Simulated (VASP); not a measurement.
## Mending a single-point calculation on InP

System: InP (2 atoms in the cell).
Method of run A: DFT, plane waves, PAW, settings varied from a PBE run (VASP 6.6.1).

The structure was built on a prototype by a generator. The run did not end well. The geometry comes from this level: r2SCAN (a point of a series of strains). 

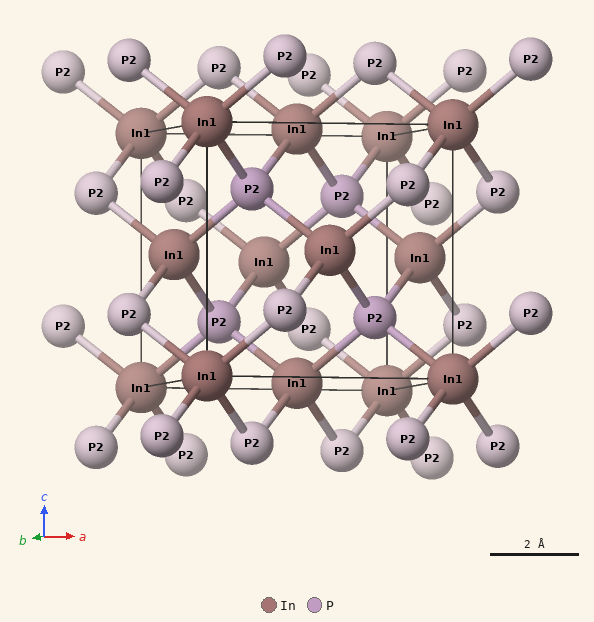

Fig. 1: The structure (ball-and-stick view of the cell 4 times as large as that of the calculation, set on its symmetry axes, seen at an oblique angle; neighbours outside the cell are drawn fainter; atoms are numbered from 1 in the order of the input). Near neighbours in the crystal (not all of them lie inside the picture): In has 4 P at 2.53 Å; P has 4 In at 2.53 Å.

## INCAR, run A
```
ENCUT = 520.000000
SIGMA = 0.020000
EDIFF = 1.00e-07
GGA = PE
PREC = Accurate
IBRION = -1
ISIF = 2
ISMEAR = -1
NBANDS = 16
NSW = 0
LASPH = .TRUE.
LCHARG = .FALSE.
LWAVE = .FALSE.
LREAL = .FALSE.
NELM = 63
IMIX = 1
AMIX = 2.0
BMIX = 0.0001
```

## KPOINTS, run A
```
KPOINTS created by Atomic Simulation Environment
0
Gamma
8 8 8
0 0 0
```

## POSCAR, run A
```
In P
 1.0000000000000000
     0.0000000000000000    2.9242497584999998    2.9242497584999998
     2.9242497584999998    0.0000000000000000    2.9242497584999998
     2.9242497584999998    2.9242497584999998    0.0000000000000000
 In  P
   1   1
Cartesian
  0.0000000000000000  0.0000000000000000  0.0000000000000000
  1.4621248792499999  1.4621248792499999  1.4621248792499999
```

Launched with:
```bash
mpirun -np 1 vasp_std
```

Hardware: 1 CPU thread, shared host.

## OSZICAR and lines of OUTCAR (run A)
```
N       E                     dE             d eps       ncg     rms          rms(c)
DAV:   1     0.112402163328E+03    0.11240E+03   -0.86086E+03   928   0.127E+03
DAV:   2    -0.139360856050E+01   -0.11380E+03   -0.10892E+03  1048   0.296E+02
DAV:   3    -0.859555375649E+01   -0.72019E+01   -0.71710E+01  1192   0.741E+01
DAV:   4    -0.879024965181E+01   -0.19470E+00   -0.19464E+00  1232   0.131E+01
DAV:   5    -0.879883916499E+01   -0.85895E-02   -0.85893E-02  1336   0.232E+00    0.574E+00
DAV:   6    -0.136870694579E+02   -0.48882E+01   -0.24499E+01  1464   0.804E+01    0.101E+01
DAV:   7    -0.772512693442E+02   -0.63564E+02   -0.31288E+02  1472   0.184E+02    0.412E+01
DAV:   8    -0.113518594734E+04   -0.10579E+04   -0.56483E+03  1256   0.193E+03    0.101E+04
DAV:   9    -0.612727996224E+04   -0.49921E+04   -0.44554E+04  1408   0.142E+03    0.202E+04
DAV:  10    -0.180443493585E+05   -0.11917E+05   -0.11041E+05  1624   0.128E+03    0.310E+04
[... from OUTCAR:]
                |
|     ERROR FEXCP: supplied Exchange-correletion table                        |
|      is too small, maximal index : 4286                                     |
|                                                                             |
|       ---->  I REFUSE TO CONTINUE WITH THIS SICK JOB ... BYE!!! <----       |
|                                                                             |
 -----------------------------------------------------------------------------

1
```

What should be changed in this input?

Some settings of this run were drawn to be unusual or wrong (NELM = 63; IMIX = 1; AMIX = 2.0; BMIX = 0.0001). The run ended with an error: “ERROR FEXCP: supplied Exchange-correletion table is too small, maximal index : 4286 ----> I REFUSE TO CONTINUE WITH THIS SICK JOB ... BYE!!! <----”

A run of the same system that converges differs from this input as follows (lines with − go, lines with + come):
```diff
+NELM = 120
-NELM = 63
-IMIX = 1
-AMIX = 2.0
-BMIX = 0.0001
```

## OSZICAR and lines of OUTCAR (run B)
```
N       E                     dE             d eps       ncg     rms          rms(c)
DAV:   1     0.112402163328E+03    0.11240E+03   -0.86086E+03   928   0.127E+03
DAV:   2    -0.139360856050E+01   -0.11380E+03   -0.10892E+03  1048   0.296E+02
DAV:   3    -0.859555375649E+01   -0.72019E+01   -0.71710E+01  1192   0.741E+01
DAV:   4    -0.879024965181E+01   -0.19470E+00   -0.19464E+00  1232   0.131E+01
DAV:   5    -0.879883916499E+01   -0.85895E-02   -0.85893E-02  1336   0.232E+00    0.574E+00
DAV:   6    -0.840261369690E+01    0.39623E+00   -0.62114E-01  1488   0.130E+01    0.345E+00
DAV:   7    -0.837245807551E+01    0.30156E-01   -0.16540E-01  1352   0.326E+00    0.127E+00
[...]
       N       E                     dE             ncg
DAV:   1     0.770044662691E+03   -0.29319E+04      192
DAV:   2     0.105836763876E+03   -0.66421E+03      224
DAV:   3     0.595879551033E+02   -0.46249E+02      240
DAV:   4     0.581294706699E+02   -0.14585E+01      264
DAV:   5     0.580709108295E+02   -0.58560E-01      280
DAV:   6     0.580690398200E+02   -0.18710E-02      264
DAV:   7     0.580690107786E+02   -0.29041E-04      280
DAV:   8     0.580690102712E+02   -0.50746E-06      264
DAV:   9     0.580690102632E+02   -0.79444E-08      200
[... from OUTCAR:]
   NELECT =      18.0000    total number of electrons
 E-fermi :   5.6432
  free  energy   TOTEN  =        -8.3736457520 eV
  energy  without entropy=       -8.3736457519  energy(sigma->0) =       -8.37364575
```

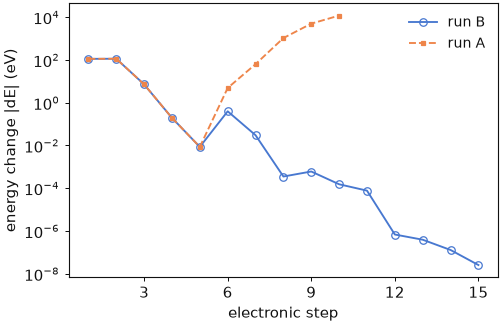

Fig. 2: Convergence of the two runs: energy change |dE| against the electronic step. Run B takes 15 steps in all, and run A stops after 10.

## The two runs side by side

```tsv
quantity	run A	run B
outcome	error	converged
free energy per atom (eV)	–	−4.1868
gap on the mesh (eV)	–	0.75
pressure (GPa)	–	3.77
volume per atom (Å³)	–	25.01
largest force (eV/Å)	–	0.000
SCF iterations	–	15
irreducible k-points	–	29
```

Run times: of two timed runs behind this (inputs of 2 atoms; 1 unconverged or failed), the shorter lasted 16 s of wall time and the longer 30 s, on one MPI rank of Intel Xeon Platinum 8488C. The machines were shared, so the times are rough.
